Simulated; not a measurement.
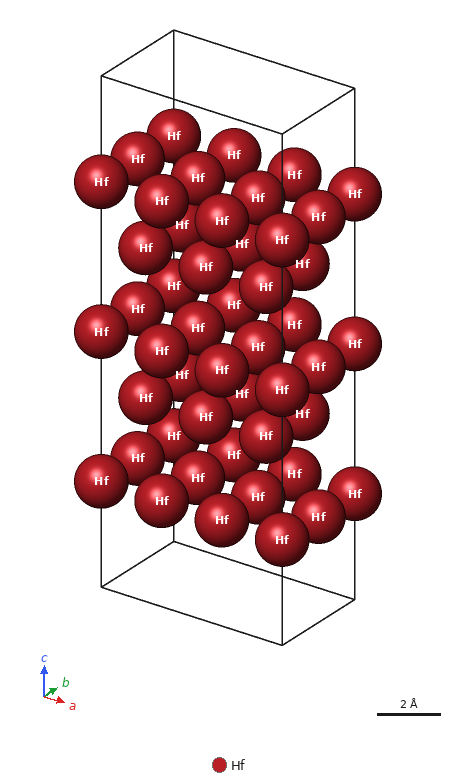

*The structure (spheres-only view of the 3 × 2 repeat of the cell, with the vacuum cut short, seen slightly off an axis).*

Single-point calculation of Hf

The run: single-point calculation of Hf (slab, 5 atoms in the cell). Method and program: DFT, LDA, all-electron LAPW, scalar-relativistic, no spin polarisation.

Figures and captions count atoms from 1; the log counts them from 0 in places.

Output
```
Hf: projections on atomic orbitals take those of the free atom 1s2 2s2 2p6 3s2 3p6 3d10 4s2 4p6 4d10 4f14 5s2 5p6 5d2 6s2, of charge +0.00 (hamiltonian.pseudopotentials.projection_atoms)
LAPW: plane waves up to 7.687 Å⁻¹, error target 1.0e-3 eV per atom; small_component_spin mean_spin; Hf in spheres of 1.530 Å, 36 of its electrons in bands, Dirac shells [] (how accurate: hamiltonian.pseudopotentials.lapw.basis_error, Limitations)
Engine: dft, x86_64-unknown-linux-gnu
Pseudopotentials: kind: all_electron
Pseudopotential: Hf, LAPW, valence charge 36, lapw/all_electron/scalar/gaussian/Hf, Koelling and Harmon's equation, gaussian nucleus
Functional definition: SPW92
  exchange = slater_x
  correlation = pw_c
Crystal: 5 atoms, lattice volume = 217.969 Å³
Basis set: ecut = 225.13443192711776 eV, 1659 PW (Γ), exchange–correlation at level 2
Bands: 108, of which v1, the nominal top of the filled ones, is band 90 counted from 1 (89 counted from 0)
Symmetry: 6 space group operations
k-points: 27 of 225 (time reversal used)
Non-local potential: Hf, projectors of the file, none
Initial density: superposition of atomic densities (neutral atoms: chi_scale 0, normalization atom)
Initial wavefunctions: plane waves of lowest kinetic energy (no species holds an atomic orbital)
Functional: x = slater, c = lda
iter 1 solved again at ethr=3.37e-2 eV; its pass at ethr=1.00e-1 eV (dr2=6.06e1 eV) is discarded
SCF iter   1: F=—  HF=-2050030.322549 eV  |F-HF|=—  |Δ(HF+E_count)|=         —  Δρ=3.09e-2  dr2=6.06e1  ethr=3.37e-2  p=-0.000 e·Å  D=-1.03e-13 V/Å  ΔV_dip=0.00 eV  dr2_dipole=2.10e-12  V_vac-E_F(+/−)=7.18/7.18 eV  ⟨swp⟩=2.0  Hψ=17431  notcnv=0
efield: sawtooth ramp at fractional position 0.9500 (placed from the atoms, in the widest stretch of the axis that holds none; the zero of the levels goes with the place), width 0.1000; the density the first Hamiltonian is built on has a dipole p = 0.000 e·Å; the dipole correction subtracts the counter field D = 8.71e-14 V/Å, which shifts the + side's vacuum level by -0.00 eV against the − side's; the planar-averaged density in the ramp window peaks in size at 5.4e-6 e/Å³
preconditioner: auto → LDOS  [metal: Δε(μ)=0.007 eV  Ē_g=17.542 eV  σ=0.100 eV  W_gap=0.02  n_scr=86 (ndim 8)  ℏωp=27.6 eV  f_vac=0.488  D(μ)=6.28/eV (n_scr^D=18)  β→1.0]
SCF iter   2: F=—  HF=-2050029.890350 eV  |F-HF|=—  |Δ(HF+E_count)|=   4.32e-1  Δρ=2.83e-2  dr2=3.41e1  ethr=3.37e-2  p=-0.000 e·Å  D=-2.36e-7 V/Å  ΔV_dip=0.00 eV  dr2_dipole=2.02e-9  V_vac-E_F(+/−)=3.15/3.15 eV  ⟨swp⟩=2.1  Hψ=8569  notcnv=0
iter 3 solved again at ethr=7.84e-4 eV; its pass at ethr=1.89e-2 eV (dr2=1.41e0 eV) is discarded
SCF iter   3: F=—  HF=-2050027.544791 eV  |F-HF|=—  |Δ(HF+E_count)|=    2.35e0  Δρ=6.80e-3  dr2=1.41e0  ethr=7.84e-4  p=0.000 e·Å  D=1.49e-6 V/Å  ΔV_dip=-0.00 eV  dr2_dipole=1.85e-11  V_vac-E_F(+/−)=4.53/4.53 eV  ⟨swp⟩=2.0  Hψ=14542  notcnv=0
SCF iter   4: F=—  HF=-2050027.528293 eV  |F-HF|=—  |Δ(HF+E_count)|=         —  Δρ=2.42e-3  dr2=4.37e-2  ethr=7.84e-4  p=0.000 e·Å  D=6.16e-7 V/Å  ΔV_dip=-0.00 eV  dr2_dipole=1.61e-11  V_vac-E_F(+/−)=4.81/4.81 eV  ⟨swp⟩=2.0  Hψ=8895  notcnv=0
the basis was enlarged: its passes take 1.5 MiB over the memory plan, 2 of 2 planned eigensolver slots
SCF iter   5: F=—  HF=-2050027.521745 eV  |F-HF|=—  |Δ(HF+E_count)|=   6.55e-3  Δρ=1.36e-3  dr2=3.06e-2  ethr=2.43e-5  p=0.000 e·Å  D=6.74e-7 V/Å  ΔV_dip=-0.00 eV  dr2_dipole=9.95e-13  V_vac-E_F(+/−)=4.68/4.69 eV  ⟨swp⟩=2.0  Hψ=8868  notcnv=0
SCF iter   6: F=—  HF=-2050027.519500 eV  |F-HF|=—  |Δ(HF+E_count)|=   2.25e-3  Δρ=5.86e-4  dr2=8.19e-3  ethr=1.70e-5  p=0.000 e·Å  D=5.53e-7 V/Å  ΔV_dip=-0.00 eV  dr2_dipole=1.80e-11  V_vac-E_F(+/−)=4.67/4.67 eV  ⟨swp⟩=2.0  Hψ=8867  notcnv=0
SCF iter   7: F=—  HF=-2050027.519328 eV  |F-HF|=—  |Δ(HF+E_count)|=   1.73e-4  Δρ=1.70e-4  dr2=1.26e-4  ethr=4.55e-6  p=0.000 e·Å  D=4.13e-7 V/Å  ΔV_dip=-0.00 eV  dr2_dipole=6.69e-12  V_vac-E_F(+/−)=4.67/4.67 eV  ⟨swp⟩=2.0  Hψ=8869  notcnv=0
SCF iter   8: F=—  HF=-2050027.519343 eV  |F-HF|=—  |Δ(HF+E_count)|=   1.51e-5  Δρ=5.09e-5  dr2=3.34e-5  ethr=7.00e-8  p=0.000 e·Å  D=2.60e-7 V/Å  ΔV_dip=-0.00 eV  dr2_dipole=6.03e-12  V_vac-E_F(+/−)=4.66/4.66 eV  ⟨swp⟩=2.8  Hψ=8925  notcnv=0
SCF iter   9: F=—  HF=-2050027.519345 eV  |F-HF|=—  |Δ(HF+E_count)|=   2.36e-6  Δρ=1.70e-5  dr2=2.83e-6  ethr=1.86e-8  p=0.000 e·Å  D=1.29e-7 V/Å  ΔV_dip=-0.00 eV  dr2_dipole=1.33e-13  V_vac-E_F(+/−)=4.65/4.65 eV  ⟨swp⟩=3.0  Hψ=9221  notcnv=0
SCF iter  10: F=—  HF=-2050027.519344 eV  |F-HF|=—  |Δ(HF+E_count)|=   1.46e-6  Δρ=1.14e-5  dr2=8.41e-7  ethr=1.57e-9  p=0.000 e·Å  D=9.14e-8 V/Å  ΔV_dip=-0.00 eV  dr2_dipole=1.81e-13  V_vac-E_F(+/−)=4.64/4.64 eV  ⟨swp⟩=3.0  Hψ=9211  notcnv=0
SCF iter  11: F=—  HF=-2050027.519344 eV  |F-HF|=—  |Δ(HF+E_count)|=   6.94e-8  Δρ=5.17e-6  dr2=2.03e-7  ethr=4.67e-10  p=0.000 e·Å  D=4.77e-8 V/Å  ΔV_dip=-0.00 eV  dr2_dipole=5.90e-16  V_vac-E_F(+/−)=4.64/4.64 eV  ⟨swp⟩=3.0  Hψ=9228  notcnv=0
SCF iter  12: F=-2050027.519344 eV  HF=-2050027.519344 eV  |F-HF|=1.58e-8  |Δ(HF+E_count)|=   1.09e-7  Δρ=1.78e-6  dr2=1.28e-8  ethr=1.13e-10  p=0.000 e·Å  D=1.96e-8 V/Å  ΔV_dip=-0.00 eV  dr2_dipole=1.12e-14  V_vac-E_F(+/−)=4.64/4.64 eV  ⟨swp⟩=3.0  Hψ=9222  notcnv=0
SCF 1 converged in 12 iterations: F = -2050027.519344 eV  dr2 = 1.28e-8
```

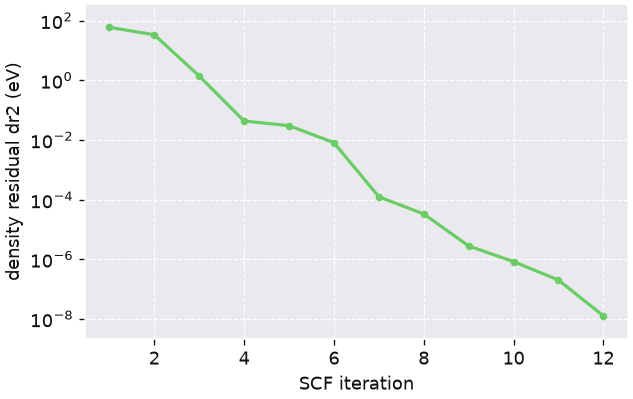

*Convergence of the self-consistent field: density residual dr2 against the SCF iteration.*

The residual falls at every step.

```
SCF converged after 12 iterations
Free energy (F): -2050027.519344 eV
Harris-Foulkes:  -2050027.519344 eV  (|F-HF|=1.58e-8)
Internal energy: -2050027.304218 eV  (E = F + TS)
E sigma→0 (E₀):  -2050027.411781 eV
Entropy (-TS):   -0.215125 eV (-43.025 meV/atom)
Fermi energy:    7.970315 eV
Dipole field:    D = 0.000000 V/Å  (p = 0.000000 e·Å, saw-weighted, corrected)
Work function:   Φ+ = 4.6411 eV   Φ− = 4.6411 eV
Levels:          The Fermi level and band energies are counted from a zero that moves with the ramp; work functions are not
--- Per-component energies (eV) ---
  E_band       = -11000.420713
  E_kinetic    = 2280428.513465
  E_xc         = -40843.229821
  E_efield     = 0.000000  (sawtooth field / dipole correction)
  E_electrostatic = -4289612.587863  (all electrons and nuclei)
  E_smearing   = -0.215125  (= −TS)
  E_closure    = 0.000000  (closes the sum)
  E_atoms      = -2049988.879786  (free atoms, spherical and without spin; not in F)
  Σ components = -2050027.519344   (vs F -2050027.519344, Δ=0.00e0)
  Basis errors (estimates in eV, not in F): energy 2.9e-4 per atom: plane waves 2.6e-4 (1.4e-4 summed), levels above the bands 3.3e-23, relativity 9.1e-9, radial functions 3.3e-5, core shells 3.7e-7; eigenvalues (radial functions only) 7.3e-7; not estimated: angular momenta, meshes, grids; target (lapw.basis_error) 1.0e-3; muffin-tin radii Hf 1.530 Å
--- Forces (eV/Å), atoms counted from 1 ---
  atom   1  Hf     0.00000000    -0.00000000     0.64578398
  atom   2  Hf    -0.00000000     0.00000000    -0.76836163
  atom   3  Hf     0.00000000    -0.00000000    -0.00000046
  atom   4  Hf     0.00000000     0.00000000     0.76836192
  atom   5  Hf    -0.00000000    -0.00000000    -0.64578369
  max |Σ_I F_I| component: 1.12e-7 eV/Å
--- Stress (GPa, compression-positive) ---
       -1.825715       0.000000      -0.000000
        0.000000      -1.825715       0.000000
       -0.000000      -0.000000      -1.900356
  P = ⅓ Tr σ = -1.8506 GPa (-18.506 kbar)
--- Band table (eV; the first three rows and the last of 27) ---
  k-point 0: bands = ["-193.1297", "-193.1297", "-193.1258", "-193.1258", "-193.1258", "-193.1258", "-193.0997", "-193.0997", "-193.0997", "-193.0997", "-192.7127", "-192.7127", "-192.7127", "-192.7127", "-192.7097", "-192.7097", "-192.6987", "-192.6987", "-192.6967", "-192.6967", "-192.6967", "-192.6967", "-192.6926", "-192.6702", "-192.6702", "-54.0282", "-54.0282", "-53.6531", "-53.6268", "-53.5812", "-22.9989", "-22.9308", "-22.6423", "-22.3069", "-22.3069", "-22.3068", "-22.3068", "-22.2705", "-21.9998", "-21.9998", "-21.9680", "-21.9560", "-21.9560", "-21.8844", "-21.8844", "-4.0625", "-4.0625", "-4.0411", "-4.0411", "-4.0290", "-4.0290", "-4.0290", "-4.0290", "-4.0194", "-4.0194", "-4.0194", "-4.0194", "-3.9454", "-3.9454", "-3.6678", "-3.6530", "-3.6491", "-3.6445", "-3.6405", "-3.6405", "-3.6340", "-3.6340", "-3.6253", "-3.6253", "-3.6106", "-3.6084", "-3.6084", "-3.6043", "-3.5816", "-3.5816", "-3.5712", "-3.5712", "-3.5519", "-3.5519", "-3.5200", "0.7562", "1.5445", "2.5837", "3.5017", "3.9985", "7.8132", "7.8981", "8.3698", "8.5914", "8.8678", "9.0215", "9.0215", "9.0591", "9.0591", "9.2012", "9.2012", "9.2159", "9.4534", "9.4534", "9.8628", "9.8628", "11.1331", "11.1331", "11.9259", "11.9259", "12.2463", "12.5123", "12.7991"]
  k-point 1: bands = ["-193.1297", "-193.1297", "-193.1258", "-193.1258", "-193.1258", "-193.1258", "-193.0997", "-193.0997", "-193.0997", "-193.0997", "-192.7127", "-192.7127", "-192.7127", "-192.7127", "-192.7097", "-192.7097", "-192.6987", "-192.6987", "-192.6967", "-192.6967", "-192.6967", "-192.6967", "-192.6926", "-192.6702", "-192.6702", "-54.0260", "-54.0260", "-53.6503", "-53.6247", "-53.5797", "-22.9877", "-22.9239", "-22.6415", "-22.3516", "-22.3389", "-22.3147", "-22.3146", "-22.2639", "-22.0294", "-22.0093", "-22.0049", "-21.9632", "-21.9508", "-21.9127", "-21.8895", "-4.0612", "-4.0612", "-4.0386", "-4.0386", "-4.0292", "-4.0292", "-4.0279", "-4.0279", "-4.0212", "-4.0212", "-4.0198", "-4.0198", "-3.9486", "-3.9486", "-3.6658", "-3.6505", "-3.6473", "-3.6431", "-3.6408", "-3.6396", "-3.6346", "-3.6331", "-3.6253", "-3.6241", "-3.6101", "-3.6087", "-3.6086", "-3.6031", "-3.5830", "-3.5817", "-3.5732", "-3.5717", "-3.5551", "-3.5550", "-3.5232", "0.9014", "1.6849", "2.7232", "3.6489", "4.1485", "7.7532", "7.9062", "8.1835", "8.5154", "8.7126", "8.7882", "8.8788", "9.0425", "9.1364", "9.1724", "9.3311", "9.4260", "9.4297", "9.5655", "9.7854", "9.9882", "10.9690", "11.0231", "11.8177", "11.8544", "12.3585", "12.4971", "12.7669"]
  k-point 2: bands = ["-193.1297", "-193.1297", "-193.1258", "-193.1258", "-193.1258", "-193.1258", "-193.0997", "-193.0997", "-193.0997", "-193.0997", "-192.7127", "-192.7127", "-192.7127", "-192.7127", "-192.7097", "-192.7097", "-192.6987", "-192.6987", "-192.6967", "-192.6967", "-192.6967", "-192.6967", "-192.6926", "-192.6702", "-192.6702", "-54.0198", "-54.0198", "-53.6423", "-53.6186", "-53.5754", "-22.9562", "-22.9050", "-22.6426", "-22.4506", "-22.4264", "-22.3366", "-22.3364", "-22.2792", "-22.1105", "-22.0855", "-22.0357", "-21.9854", "-21.9835", "-21.9578", "-21.9045", "-4.0579", "-4.0579", "-4.0324", "-4.0324", "-4.0294", "-4.0294", "-4.0257", "-4.0257", "-4.0248", "-4.0248", "-4.0207", "-4.0207", "-3.9574", "-3.9574", "-3.6607", "-3.6457", "-3.6424", "-3.6410", "-3.6394", "-3.6370", "-3.6338", "-3.6306", "-3.6254", "-3.6209", "-3.6147", "-3.6097", "-3.6027", "-3.6000", "-3.5866", "-3.5821", "-3.5786", "-3.5743", "-3.5638", "-3.5623", "-3.5319", "1.3202", "2.0856", "3.1158", "4.0625", "4.5687", "7.5091", "7.7441", "7.8956", "8.1500", "8.3019", "8.4953", "8.6494", "8.8056", "9.3016", "9.4492", "9.4729", "9.4755", "9.7196", "9.7354", "9.8633", "10.3515", "10.6657", "10.8089", "11.6797", "11.7139", "12.5585", "12.6235", "12.6893"]
  k-point 26: bands = ["-193.1297", "-193.1297", "-193.1258", "-193.1258", "-193.1258", "-193.1258", "-193.0997", "-193.0997", "-193.0997", "-193.0997", "-192.7127", "-192.7127", "-192.7127", "-192.7127", "-192.7097", "-192.7097", "-192.6987", "-192.6987", "-192.6967", "-192.6967", "-192.6967", "-192.6967", "-192.6926", "-192.6702", "-192.6702", "-53.9704", "-53.9704", "-53.5707", "-53.5707", "-53.5501", "-22.8580", "-22.8472", "-22.8236", "-22.8214", "-22.7930", "-22.7634", "-22.5736", "-22.5619", "-22.5296", "-22.4483", "-22.3836", "-22.3192", "-22.2380", "-22.1177", "-22.0883", "-4.0457", "-4.0457", "-4.0444", "-4.0444", "-4.0295", "-4.0295", "-4.0253", "-4.0253", "-4.0173", "-4.0173", "-4.0167", "-4.0167", "-3.9687", "-3.9687", "-3.6489", "-3.6393", "-3.6349", "-3.6344", "-3.6333", "-3.6302", "-3.6258", "-3.6221", "-3.6194", "-3.6175", "-3.6141", "-3.6139", "-3.6051", "-3.5994", "-3.5968", "-3.5879", "-3.5851", "-3.5846", "-3.5756", "-3.5755", "-3.5442", "5.8178", "6.1575", "6.1662", "6.2271", "6.2451", "6.5561", "6.6228", "6.9184", "6.9256", "7.9567", "8.0634", "8.1446", "8.1758", "8.1845", "8.3443", "8.4409", "10.1931", "10.4540", "11.4716", "11.8957", "11.9864", "13.0230", "13.5610", "13.5667", "13.6871", "14.2068", "14.2889", "14.4864"]
--- Löwdin populations: 5 sites ---
  site symbol       q [e]
     0     Hf     71.9410
     1     Hf     71.9336
     2     Hf     71.9772
     3     Hf     71.9336
     4     Hf     71.9410
  spilling = 0.000760 (of n_electrons = 360.000000)
```

File populations.tsv
```
# site	symbol	l	j	q
# orbitals = lowdin
# n_electrons = 360.000000
# spilling = 0.000760
# projection_atom_Hf: 1s2 2s2 2p6 3s2 3p6 3d10 4s2 4p6 4d10 4f14 5s2 5p6 5d2 6s2
0	Hf	0_1S	-	1.999999
0	Hf	0_2S	-	1.999982
0	Hf	0_3S	-	1.999783
0	Hf	0_4S	-	1.997728
0	Hf	0_5S	-	1.963301
0	Hf	0_6S	-	0.951928
0	Hf	1_2P	-	6.000000
0	Hf	1_3P	-	5.999994
0	Hf	1_4P	-	5.999847
0	Hf	1_5P	-	5.973316
0	Hf	2_3D	-	9.999997
0	Hf	2_4D	-	9.999959
0	Hf	2_5D	-	3.057811
0	Hf	3_4F	-	13.997357
1	Hf	0_1S	-	1.999999
1	Hf	0_2S	-	1.999976
1	Hf	0_3S	-	1.999711
1	Hf	0_4S	-	1.996970
1	Hf	0_5S	-	1.951487
1	Hf	0_6S	-	0.808015
1	Hf	1_2P	-	6.000000
1	Hf	1_3P	-	5.999994
1	Hf	1_4P	-	5.999846
1	Hf	1_5P	-	5.973453
1	Hf	2_3D	-	9.999997
1	Hf	2_4D	-	9.999948
1	Hf	2_5D	-	3.208098
1	Hf	3_4F	-	13.996067
2	Hf	0_1S	-	1.999999
2	Hf	0_2S	-	1.999976
2	Hf	0_3S	-	1.999707
2	Hf	0_4S	-	1.996925
2	Hf	0_5S	-	1.950818
2	Hf	0_6S	-	0.814397
2	Hf	1_2P	-	6.000000
2	Hf	1_3P	-	5.999994
2	Hf	1_4P	-	5.999839
2	Hf	1_5P	-	5.971820
2	Hf	2_3D	-	9.999997
2	Hf	2_4D	-	9.999947
2	Hf	2_5D	-	3.247889
2	Hf	3_4F	-	13.995859
3	Hf	0_1S	-	1.999999
3	Hf	0_2S	-	1.999976
3	Hf	0_3S	-	1.999711
3	Hf	0_4S	-	1.996970
3	Hf	0_5S	-	1.951487
3	Hf	0_6S	-	0.808015
3	Hf	1_2P	-	6.000000
3	Hf	1_3P	-	5.999994
3	Hf	1_4P	-	5.999846
3	Hf	1_5P	-	5.973453
3	Hf	2_3D	-	9.999997
3	Hf	2_4D	-	9.999948
3	Hf	2_5D	-	3.208098
3	Hf	3_4F	-	13.996067
4	Hf	0_1S	-	1.999999
4	Hf	0_2S	-	1.999982
4	Hf	0_3S	-	1.999783
4	Hf	0_4S	-	1.997728
4	Hf	0_5S	-	1.963301
4	Hf	0_6S	-	0.951928
4	Hf	1_2P	-	6.000000
4	Hf	1_3P	-	5.999994
4	Hf	1_4P	-	5.999847
4	Hf	1_5P	-	5.973316
4	Hf	2_3D	-	9.999997
4	Hf	2_4D	-	9.999959
4	Hf	2_5D	-	3.057811
4	Hf	3_4F	-	13.997357
```

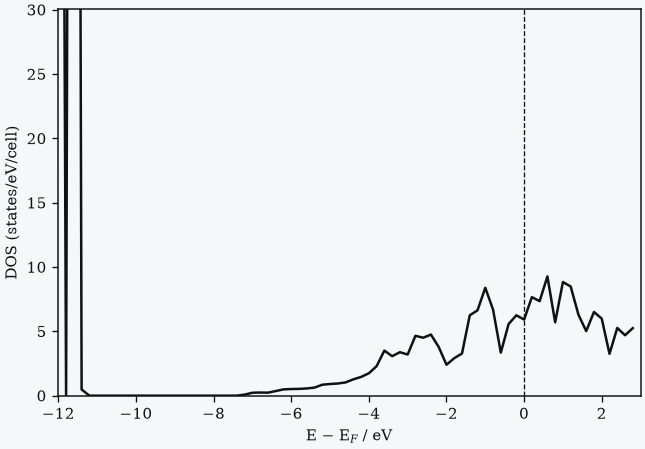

*Density of states, with energies from the Fermi level.*

There are states at the Fermi level: a metal at this level of theory.

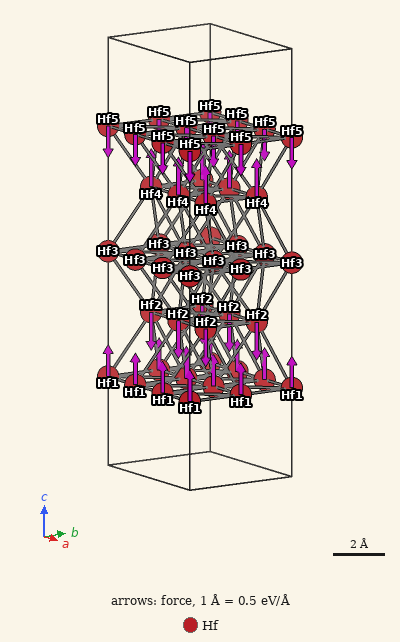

*Forces on the atoms as pink arrows (ball-and-stick view of the 3 × 2 repeat of the cell, with the vacuum cut short, seen slightly off an axis; atoms are numbered from 1 in the order of the input).*

The largest act on Hf2, Hf4 (0.77 eV/Å); Hf1, Hf5 (0.65 eV/Å). The geometry is not a stationary point of this energy.

The run was set up as follows.

The input
```yaml
crystal:
  lattice:
    - [3.1173710871, 0.0, 0.0]
    - [-1.5586855436, 2.6997225545, 0.0]
    - [0.0, 0.0, 25.8992]
  atoms:
    - { symbol: Hf, position: [0.0, 0.0, 0.3088905899] }
    - { symbol: Hf, position: [0.333333334, 0.666666666, 0.4044452951] }
    - { symbol: Hf, position: [0.0, 0.0, 0.4999999997] }
    - { symbol: Hf, position: [0.333333334, 0.666666666, 0.5955547049] }
    - { symbol: Hf, position: [0.0, 0.0, 0.6911094101] }
kpoints:
  mp_grid: { grid: [15, 15, 1] }
scf:
  occupations: { method: fermi_dirac, width: 0.1 }
hamiltonian:
  xc: lda
  pseudopotentials: { kind: all_electron, lapw: { basis_error: 0.001 } }
output:
  forces: true
  stress: true
  eigenvalues: true
  populations: true
  dos: { projected: true, de: 0.2, e_range: [-14, 8] }
efield:
  axis: 3
  amplitude: 0
  dipole_correction: true
```

Launched with:
```bash
dft run input.yaml --threads 2 --pin off --max-ram 4096MiB --backend cpu --events-out ev --progress --plain --runs-dir out
```

Key numbers

- outcome: converged
- electrons in bands: 180
- free energy: −2050027.5193 eV
- Fermi energy: 7.970 eV
- electronic character: metal
- largest force (length of the vector): 0.768 eV/Å
- hardware: 2 threads of AMD EPYC (Zen 5), 64 GiB of memory available, shared host
- wall time: 54 s (CPU time 1.8 min)
- peak memory: 1 GiB

Notes

Spin–orbit coupling is left out, which matters for Hf.
